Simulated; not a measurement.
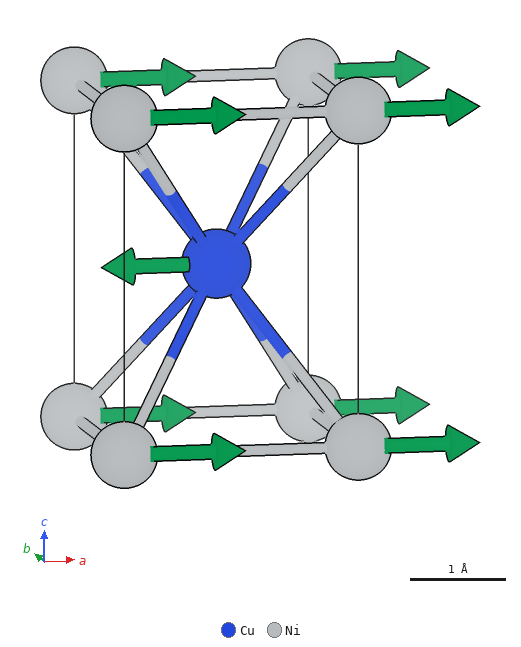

The lowest optical mode of crystalline CuNi (a generated structure), space group P4/mmm (No. 123), at the zone centre. The green arrows are the displacements of the atoms (eigenvector over the root of the mass), of arbitrary overall length and sign. A ball-and-stick model of the cell of the calculation, seen slightly off an axis.

Computed with DFT PBE, scalar-relativistic, plane waves, PAW.

Input file:
```yaml
crystal:
  lattice:
    - [2.519220716, 0.0, 0.0]
    - [0.0, 2.519220716, 0.0]
    - [0.0, 0.0, 3.588440261]
  atoms:
    - { symbol: Cu, position: [0.5, 0.5, 0.5] }
    - { symbol: Ni, position: [0.0, 0.0, 0.0] }
basis:
  ecutwfc: 420
kpoints:
  mp_grid: { grid: [22, 22, 16] }
hamiltonian:
  xc: pbe
scf:
  occupations: { method: fermi_dirac, width: 0.15 }
output:
  eigenvalues: true
phonons:
  method: dfpt
  eigenvectors: true
```

Run as
```bash
dft run input.yaml --threads 1 --pin off --max-ram 2560MiB --backend cpu --events-out ev --progress --plain --runs-dir out
```

The frequencies depend somewhat on the k-mesh and the smearing.

> Is the structure stable against all modes at this point?

Yes: this softest mode has a real frequency, and so have all others here. That speaks for this wave vector alone: the rest of the zone wasn't checked in this run. This is the E_u mode (doubly degenerate; one member of the set is drawn) at 189 cm⁻¹, the lowest optical level, infrared-active by symmetry. The Ni sublattice moves against the Cu sublattice, along a; the kinetic energy is shared as Ni 52 %, Cu 48 %. The crystal is a metal, so free carriers screen the infrared response.

The PBE phonon run behind this took 17 min of wall time on one thread of AMD EPYC (Zen 3), with a peak memory of 1.7 GiB. The host was shared, so the time is rough. The program was a development build.
